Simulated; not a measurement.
System: B, space group Pm-3m (No. 221).

Starting cell:
```yaml
crystal:
  lattice:
    - [1.86352, 0.00000, 0.00000]
    - [0.00000, 1.86352, 0.00000]
    - [0.00000, 0.00000, 1.86352]
  atoms:
    - { symbol: B, position: [0.00000, 0.00000, 0.00000] }
```

How it was computed, with an electronic-structure code: plane-wave DFT, scalar-relativistic PAW made under PBE with cores redone for the functional, no dispersion; the given relaxed cell is scaled uniformly, energy at zero smearing counts from the unscaled cell, pressure at the given Fermi-Dirac smearing is positive in compression. Level: LDA, no spin polarisation.

| setting | value |
| --- | --- |
| wave cutoff | 420 eV |
| smearing width | 0.1 eV |
| k mesh | 19×19×19 |

V(given) is 6.47 Å³/atom.

What does the calculation give for the energy change per atom and pressure against V/V(given)? The V/V(given) takes the values 0.88, 0.92, 0.96, 1.00, 1.04, 1.08, 1.12.

A third-order Birch–Murnaghan fit gives V0 = 6.47 Å³/atom, B0 = 250 GPa and B′ = 3.6. The energy change per atom is 89.01 meV at V/V(given) 0.88 and 60.77 meV at 1.12; the lowest computed point is at V/V(given) 1.00 (0.00 meV), in a single well. The pressure falls from 40.45 GPa at V/V(given) 0.88 to −22.96 GPa at 1.12, and changes sign near 1.00.

```
V/V(given)  energy change per atom (meV)  pressure (GPa)
      0.88                         89.01           40.45
      0.92                         37.14           24.47
      0.96                          8.81           11.23
      1.00                          0.00            0.22
      1.04                          7.46           -8.97
      1.08                         28.49          -16.61
      1.12                         60.77          -22.96
```

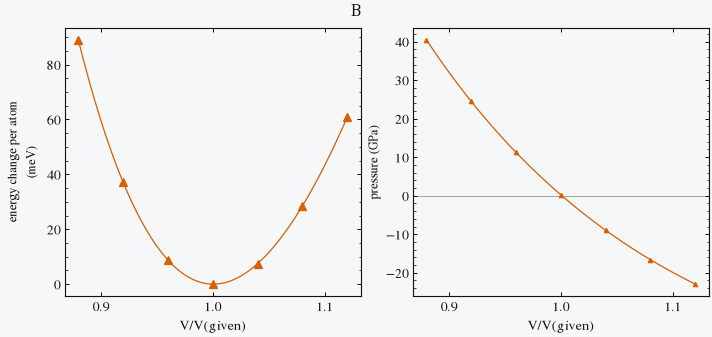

Timing: 7 timed runs behind this took 0.31 to 0.48 s of wall time each (median 0.33 s), on 2 threads (processor not recorded). The program was a development build.
